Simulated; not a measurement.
Structure (in its standard cell), the input geometry of an electronic-structure calculation (not necessarily at equilibrium):

```cif
data_structure
_symmetry_space_group_name_H-M 'I4/mmm'
_symmetry_Int_Tables_number 139
_cell_length_a 4.2217
_cell_length_b 4.2217
_cell_length_c 5.1793
_cell_angle_alpha 90.000
_cell_angle_beta 90.000
_cell_angle_gamma 90.000
_cell_volume 92.31
loop_
_atom_site_label
_atom_site_type_symbol
_atom_site_symmetry_multiplicity
_atom_site_Wyckoff_symbol
_atom_site_fract_x
_atom_site_fract_y
_atom_site_fract_z
_atom_site_occupancy
Th1 Th 2 a 0.00000 0.00000 0.00000 1
H1 H 4 d 0.50000 0.00000 0.75000 1
```

Question: What does the kinematic electron diffraction pattern along [102] look like at 80 kV (B = 1 Å²)?

Answer: The spots form a centred rectangular net whose two shortest vectors correspond to d = 2.11 Å and 1.77 Å, 65.2° apart. They are 0 2 0 and 2 1 -1. The pattern has symmetry 2mm. The lattice centring (I) removes all reflections that break h + k + l = 2n.

Strongest reflections with d > 0.80 Å, one of each family (|F|² from tabulated Gaussian fits of the electron scattering factors, times a small damping for the curvature of the Ewald sphere):

```tsv
hkl	d (Å)	I (strongest = 100)
0 2 0	2.111	100
2 1 -1	1.774	59
2 3 -1	1.142	18
0 4 0	1.055	15
4 0 -2	0.977	9
4 2 -2	0.887	6
```

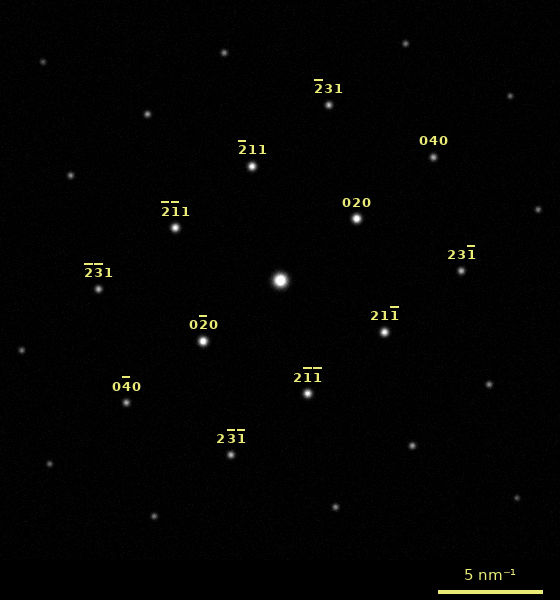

Calculated pattern, seen from the source side with [102] pointing towards the source.

Time and hardware: a run of the PBEsol single point behind this (3 atoms in its input) took 0.6 s of wall time on 4 threads of Intel Xeon Platinum 8375C (Ice Lake). Command: `dft run input.yaml --threads 4 --pin off --max-ram 8192MiB --backend cpu --events-out ev --progress --plain --runs-dir out`. The host was shared with other jobs. The program was a development build.
